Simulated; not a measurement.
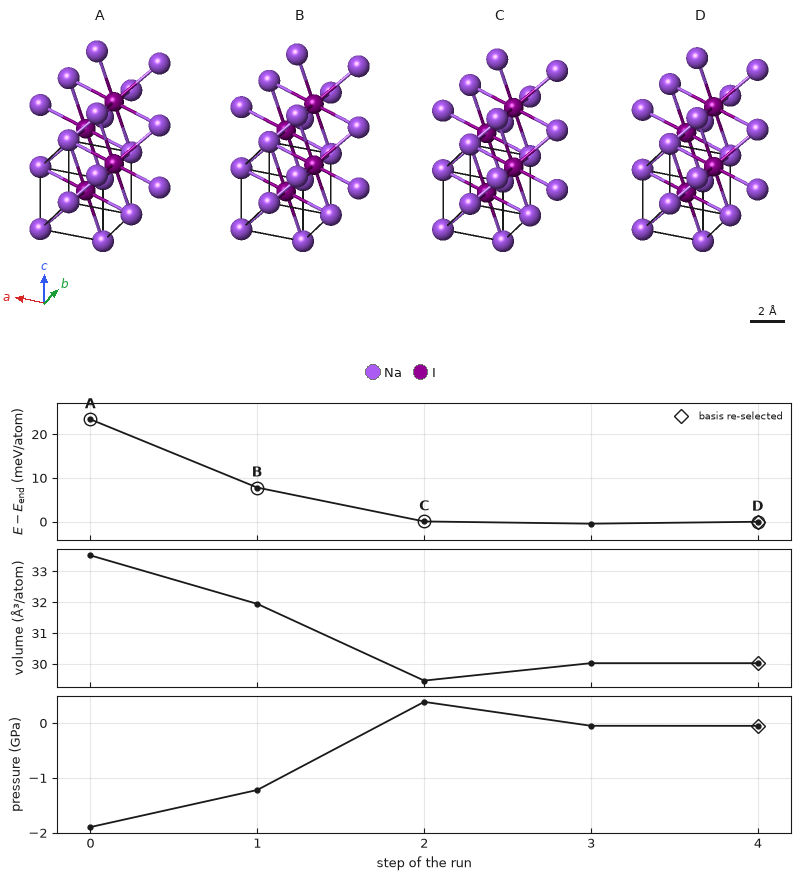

Frames of a relaxation of a crystal of NaI (built on the CsCl type), marked on the history of the run. Style: ball-and-stick. Shown: the cell of the calculation, repeated 1 × 2 × 2 with one cell outlined, from a free direction.

Theory: DFT, LDA, plane waves, PAW.

The input:
```yaml
crystal:
  lattice:
    - [4.0624249601, 0.0, 0.0]
    - [0.0, 4.0624249601, 0.0]
    - [0.0, 0.0, 4.0624249601]
  atoms:
    - { symbol: Na, position: [0.0, 0.0, 0.0] }
    - { symbol: I, position: [0.5, 0.5, 0.5] }
kpoints:
  mp_grid: { grid: [6, 6, 6] }
hamiltonian:
  xc: lda
scf:
  occupations: { method: fermi_dirac, width: 0.02 }
relax:
  f_tol: 0.005
  cell: {}
output:
  write_density: true
  write_potential: true
  elf: true
  volumetric_format: npy
```

Launched with:
```bash
dft run input.yaml --threads 2 --pin off --max-ram 2211MiB --backend cpu --events-out ev --progress --plain --runs-dir out
```

Question: Describe the path.

Answer: The energy falls by 23.4 meV per atom in 3 accepted moves (4 points after the start). All forces vanish by symmetry, so only the cell relaxes. Pressure: −1.89 GPa at the start and −0.05 GPa at the end. At 1 point the geometry stayed and the basis and grid were re-selected for the new cell (energy shift of 0.4 meV per atom at most each time). The atoms keep their places relative to the cell (all moves are under 0.005 Å). The drawn cell changes as follows: a = b = c 4.062 → 3.916 Å (−3.6 %); the volume changes by −10.4 %. Among the contacts that change: Na1–I2 3.518 → 3.392 Å. The space group stays Pm-3m (No. 221). The run took about 13 core-seconds on a shared host. Energy changes below include the shifts from bases selected anew. From step 0 to 1: volume −4.7 %, energy −15.6 meV per atom. From step 1 to 2: volume −7.8 %, energy −7.7 meV per atom. From step 2 to 4: volume +1.9 %, energy −0.1 meV per atom.
